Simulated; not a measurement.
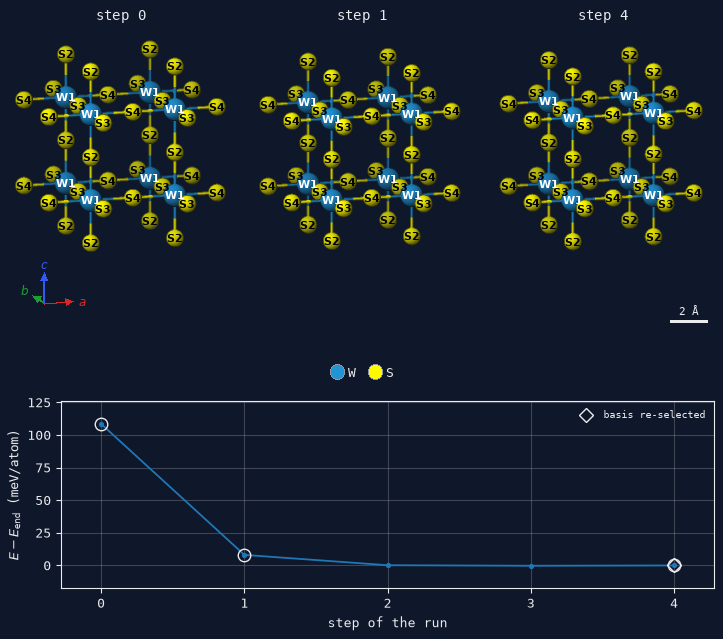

Frames of a relaxation of crystalline WS₃ (a generated structure, set up in Pm-3m) (coarse preliminary run), marked on the history of the run. A ball-and-stick model of the cell of the calculation, seen slightly off an axis.

Level of theory: DFT LDA, scalar-relativistic, plane waves, PAW. (plane-wave cutoff 420 eV; k-point mesh 4 × 4 × 4; occupations gaussian; smearing width 0.1 eV; no spin polarisation; cell and atoms relaxed; force threshold 0.05 eV/Å; at most 80 steps)

> Describe the path.

No atom moves by more than 0.005 Å relative to the cell. Cell: a = b = c 4.796 → 4.609 Å (−3.9 %). Volume −11.3 %. Among the contacts that change: W1–S2 2.398 → 2.304 Å. The space group stays Pm-3m (No. 221). The energy falls by 109 meV per atom in 3 accepted moves (4 points after the start). All forces vanish by symmetry, so only the cell relaxes. The pressure goes from −10.01 to −0.04 GPa. At 1 point the geometry stayed and the basis and grid were re-selected for the new cell (energy shift of 0.2 meV per atom at most each time). Energy changes below include the shifts from bases selected anew. From step 0 to 1: volume −14.0 %, energy −100 meV per atom. From step 1 to 4: volume +3.2 %, energy −8.1 meV per atom.

Time and hardware: a run of the LDA cell relaxation behind this (4 atoms in its input) took 3.7 s (wall time) on 2 threads of Intel Xeon Platinum 8375C (Ice Lake), with a peak memory of 0.4 GiB. The command was `dft run input.yaml --threads 2 --pin off --max-ram 7168MiB --backend cpu --events-out ev --progress --plain --runs-dir out`. The host was shared, so the time is rough. The program was a development build.
